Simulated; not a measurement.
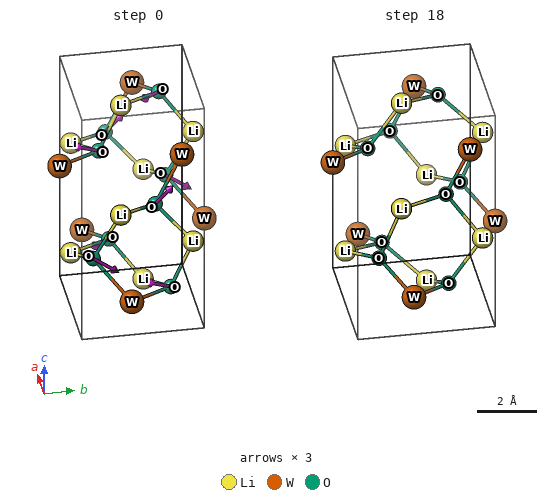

The structure of crystalline Li2WO4 (built on the Cu2HgI4-121 type type) before (left) and after (right) a relaxation, at one scale. The purple arrows give the displacements (the part carried along by the change of the cell is left out), magnified 3 times.

The picture is a ball-and-stick view of the conventional cell (2 times the calculation's cell), seen from a free direction. Lengths and directions refer to the drawn axes.

Computed with DFT, PBEsol, plane waves, PAW.

The input:
```yaml
crystal:
  lattice:
    - [-2.11551615, 2.11551615, 4.36979096]
    - [2.11551615, -2.11551615, 4.36979096]
    - [2.11551615, 2.11551615, -4.36979096]
  atoms:
    - { symbol: Li, position: [0.25, 0.75, 0.5] }
    - { symbol: Li, position: [0.75, 0.25, 0.5] }
    - { symbol: W, position: [0.5, 0.5, 0.0] }
    - { symbol: O, position: [0.63496658, 0.63496658, 0.53660597] }
    - { symbol: O, position: [0.90163939, 0.36503342, 0.0] }
    - { symbol: O, position: [0.09836061, 0.09836061, 0.46339403] }
    - { symbol: O, position: [0.36503342, 0.90163939, 0.0] }
kpoints:
  mp_grid: { grid: [8, 8, 8] }
hamiltonian:
  xc: pbesol
scf:
  occupations: { method: fermi_dirac, width: 0.03 }
relax:
  f_tol: 0.01
  cell: {}
  max_steps: 120
```

Run as
```bash
dft run input.yaml --threads 4 --pin off --max-ram 4608MiB --backend cpu --events-out ev --progress --plain --runs-dir out
```

Question: Summarise the run.

Answer: After 13 accepted moves (18 points after the start) the energy has fallen by 498 meV per atom. Largest force component: 3.9 eV/Å at the start, 0.0034 eV/Å at the end. The pressure goes from −20.27 to 0.00 GPa. At 5 points the geometry stayed and the basis and grid were re-selected for the new cell (energy shift of 12.6 meV per atom at most each time). The largest moves relative to the cell, 0.37 Å, are those of O4, O5, O6 and O7. O5 goes roughly along [1 −1 0]. Li and W stay in place. The volume changes by +20.8 %, with a = b 4.231 → 4.741 Å (+12.0 %), c 8.740 → 8.409 Å (−3.8 %). Among the contacts that change: W3–O4 1.984 → 1.783 Å, Li1–O4 1.814 → 1.989 Å. Among the angles between lasting bonds that change: Li1–O7–W3 106.3° → 114.1°, O4–Li1–O6 111.6° → 116.7°, Li1–O7–Li2 111.1° → 114.8°. The space group stays I-42m (No. 121). Cost: 75 s on 4 threads of Arm Neoverse V1, on a shared host, peak memory 0.47 GiB.
